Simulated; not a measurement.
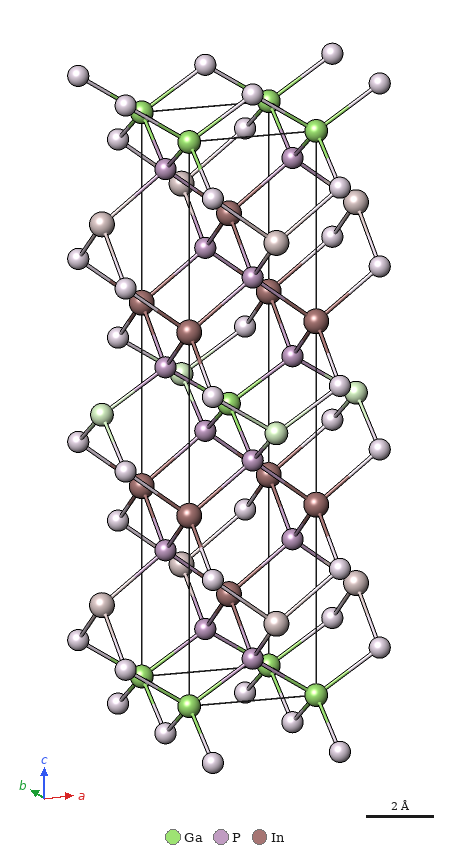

The figure gives a ball-and-stick picture of the atoms, viewed slightly off an axis. The conventional unit cell is outlined; an atom on or near a face, edge or corner is repeated at each equivalent position. The bonded neighbours beyond the faces are included, in fainter colours.

In2GaP3, space group I-4m2 (No. 119), a = 4.059 Å, b = 4.059 Å, c = 17.367 Å, α = 90.00°, β = 90.00°, γ = 90.00°. Its origin is a structure type filled with these elements by a generator (whether the compound takes this form wasn't checked). Earlier steps of the study, as a rule a relaxation of our own, may have changed the cell and positions, so they can lie some per cent off the listed ones. A calculation with the program used it as input.

This one geometry was computed with an electronic-structure code (DFT, plane waves, PAW) at five levels of theory: PBE with spin-orbit coupling, PBE0, HSE06, r2SCAN and PBE. It was relaxed beforehand with r2SCAN.

**Which level gives the highest pressure at this volume, and what does that say about its equilibrium volume?**

Highest: PBE with spin-orbit coupling (1.8 GPa) and PBE (1.9 GPa), which points to the largest equilibrium volume. Lowest, with the smallest volume: PBE0 (-0.2 GPa), HSE06 (0.0 GPa) and r2SCAN (0.0 GPa). Levels within 0.5 GPa of each other can't be told apart.

**How does the band gap change with the level of theory?**

PBE with spin-orbit coupling: a gap of 0.75 eV, direct; PBE: a gap of 0.78 eV, direct; r2SCAN: a gap of 1.22 eV, direct; HSE06: a gap of 1.59 eV, direct; PBE0: a gap of 2.19 eV, direct.

**Collect the results in a table.**

| level | cutoff (eV) | k-mesh of the run's cell | gap (eV) | pressure (GPa) |
| --- | --- | --- | --- | --- |
| PBE with spin-orbit coupling | 420 | 8×8×8 | 0.75 | 1.8 |
| PBE0 | 420 | 6×6×6 | 2.19 | -0.2 |
| HSE06 | 420 | 6×6×6 | 1.59 | 0.0 |
| r2SCAN | 500 | 8×8×8 | 1.22 | 0.0 |
| PBE | 420 | 8×8×8 | 0.78 | 1.9 |

Gaps are taken on the k-mesh, the band path or extra points of each run.

Cost: 5 timed runs behind this (inputs of 6 atoms) needed 12 s to 10 min of wall time each (median 47 s), on 4 threads of Intel Xeon Platinum 8259CL (Skylake/Cascade Lake). Of these: PBE band structure, 12 s; r2SCAN single point, 16 s; HSE06 single point, 8.5 min; PBE0 single point, 10 min. Launch command: `dft run input.yaml --threads 4 --pin off --max-ram 6451MiB --backend cpu --events-out ev --progress --plain --runs-dir out`. Each time covers all that its run computed. The hosts were shared with other jobs. The program was a development build.
